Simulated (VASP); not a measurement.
System: simple cubic Au, space group Pm-3m (No. 221), 1 atom in the cell.

```cif
data_structure
_symmetry_space_group_name_H-M 'P 1'
_symmetry_Int_Tables_number 1
_cell_length_a 2.7484
_cell_length_b 2.7484
_cell_length_c 2.7484
_cell_angle_alpha 90.000
_cell_angle_beta 90.000
_cell_angle_gamma 90.000
_cell_volume 20.76
loop_
_atom_site_label
_atom_site_type_symbol
_atom_site_fract_x
_atom_site_fract_y
_atom_site_fract_z
_atom_site_occupancy
Au1 Au 0.50000 0.50000 0.50000 1
```

Computed with VASP 6.6.1: BLYP, VASP PAW PBE potentials, release 64 (Au), no spin polarisation, no spin-orbit coupling, 10×10×10 k mesh, 520 eV cutoff, Fermi-Dirac smearing of 0.05 eV.

Predict the main features of the band structure. The path is Γ–X–M–Γ–R–X|M–R.

A metal: 1 band crosses the Fermi level along this path. Bands cross the Fermi level on X–M, M–Γ, Γ–R and R–X, and not on Γ–X and M–R. At X the nearest levels lie 0.26 eV below and 2.00 eV above the Fermi level.

The PAW data sets were made with another functional. Spin-orbit coupling is left out, which matters for Au. The cell is at 8 GPa in this functional. The cell was built by a generator and needn't be a form met in nature.

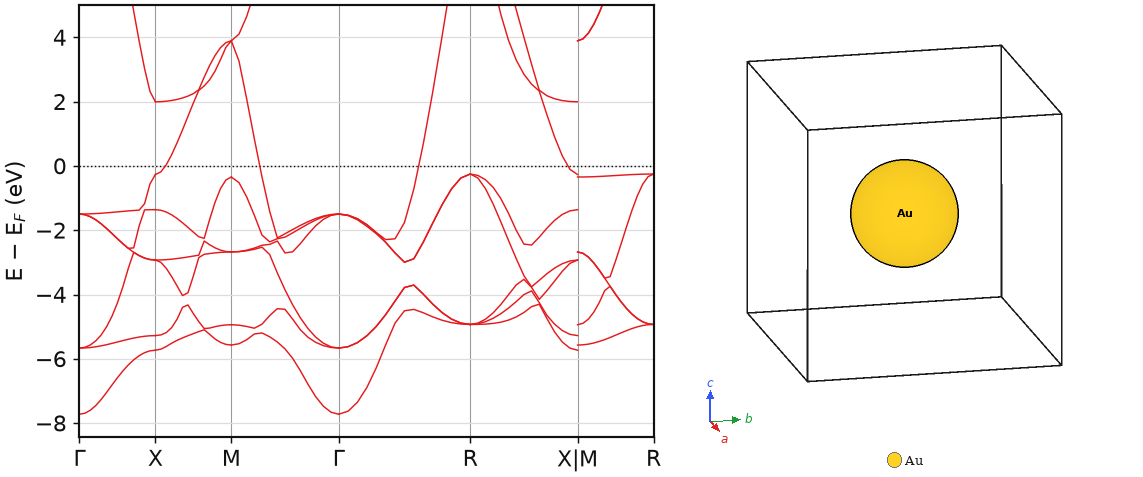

Band structure, beside the structure. Energies are counted from the Fermi level.

Run time: the BLYP band structure behind this needed 12 s (wall time) on one MPI rank of Intel Xeon Platinum 8375C (Ice Lake). Launch command: `mpirun -np 1 vasp_std > vasp.out`. The host was shared with other jobs, which can slow a run.
